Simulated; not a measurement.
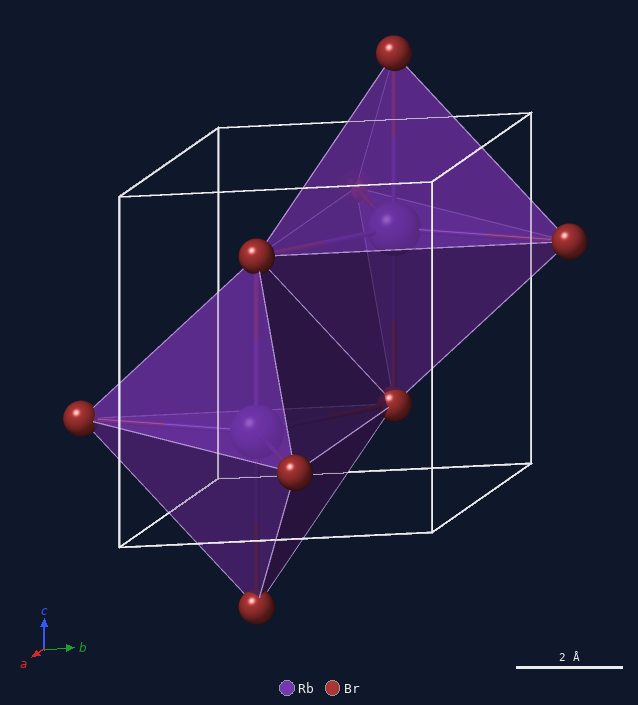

The image is a polyhedral drawing of a crystal, viewed slightly off an axis. The conventional unit cell is outlined; an atom on or near a face, edge or corner is repeated at each equivalent position. Some neighbours outside the box are added.

RbBr, space group P6_3/mmc (No. 194), a = 6.067 Å, b = 6.067 Å, c = 6.827 Å, α = 90.00°, β = 90.00°, γ = 120.00°. The model was built from a structure type filled with these elements by a generator (whether the compound takes this form wasn't checked). The cell was then strained or its atoms displaced on purpose. The program was used for an electronic-structure calculation on it.

This one geometry was computed with an electronic-structure code (DFT, plane waves, PAW) at three levels of theory: r2SCAN, HSE06 and PBE. It was relaxed with r2SCAN and then strained.

### How does the band gap change with the level of theory?

PBE: a gap of 3.98 eV, direct; r2SCAN: a gap of 4.58 eV, direct; HSE06: a gap of 5.07 eV, direct.

### Collect the results in a table.

| level | cutoff (eV) | k-mesh of the run's cell | gap (eV) | pressure (GPa) |
| --- | --- | --- | --- | --- |
| r2SCAN | 500 | 6×6×4 | 4.58 | -0.4 |
| HSE06 | 420 | 6×6×4 | 5.07 | -0.3 |
| PBE | 420 | 6×6×4 | 3.98 | -0.1 |

Gaps are taken on the k-mesh, the band path or extra points of each run.

Wall time of the runs with 4 atoms in the input: PBE single point, 2.4 s; r2SCAN single point, 5 s; HSE06 single point, 2.8 min. They ran on 4 threads of AMD EPYC 7R43 (Zen 3). Launch command: `dft run input.yaml --threads 4 --pin off --max-ram 4608MiB --backend cpu --events-out ev --progress --plain --runs-dir out`. Each time covers all that its run computed. The hosts were shared, and the program was a development build.
